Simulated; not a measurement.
MgSe (space group P6_3mc, No. 186). Coordinates: the end point of a relaxation with the program, DFT PBE, scalar-relativistic, plane waves, PAW; the starting structure was generated, so it need not be a known form of this composition.

```cif
data_structure
_symmetry_space_group_name_H-M 'P6_3mc'
_symmetry_Int_Tables_number 186
_cell_length_a 4.2566
_cell_length_b 4.2566
_cell_length_c 6.8677
_cell_angle_alpha 90.000
_cell_angle_beta 90.000
_cell_angle_gamma 120.000
_cell_volume 107.76
loop_
_atom_site_label
_atom_site_type_symbol
_atom_site_symmetry_multiplicity
_atom_site_Wyckoff_symbol
_atom_site_fract_x
_atom_site_fract_y
_atom_site_fract_z
_atom_site_occupancy
Mg1 Mg 2 b 0.33333 0.66667 0.99815 1
Se1 Se 2 b 0.33333 0.66667 0.37685 1
```

Bonds are taken as Mg–Se below 2.9 Å. Simplification: prune 0- and 1-connected atoms, fold 2-connected ones into links.

Derive the underlying net.

The result is a uninodal 4-connected, three-periodic net: Mg and Se are 4-connected nodes. It is the lon net, known from lonsdaleite, wurtzite and tridymite. It is a single net, without interpenetration.

```csv
node,links,point symbol,coordination sequence
Mg and Se,4,6⁶,4 12 25 44
```

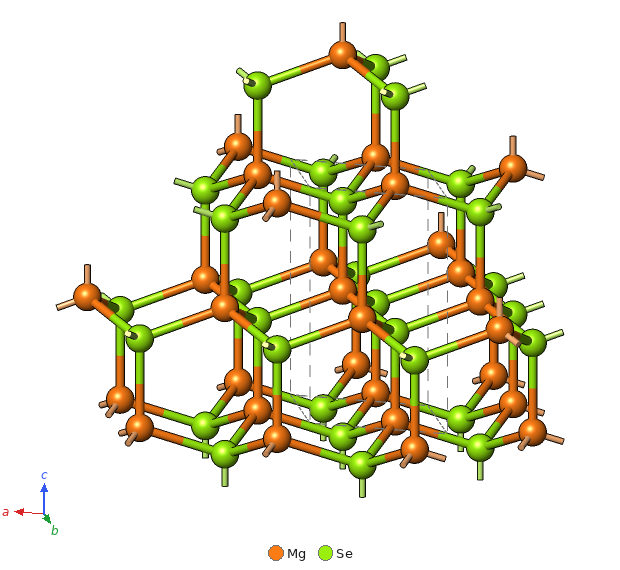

Nodes are coloured by element. Edges to nodes outside the piece are drawn as stubs.

Time and hardware: the PBE cell relaxation behind this (4 atoms in its input) took 31 s of wall time on one thread of AMD EPYC 7R43 (Zen 3), with a peak memory of 0.49 GiB. Command: `dft run input.yaml --threads 1 --pin off --max-ram 2560MiB --backend cpu --events-out ev --progress --plain --runs-dir out`. The host was shared, so the time is rough. The program was a development build.
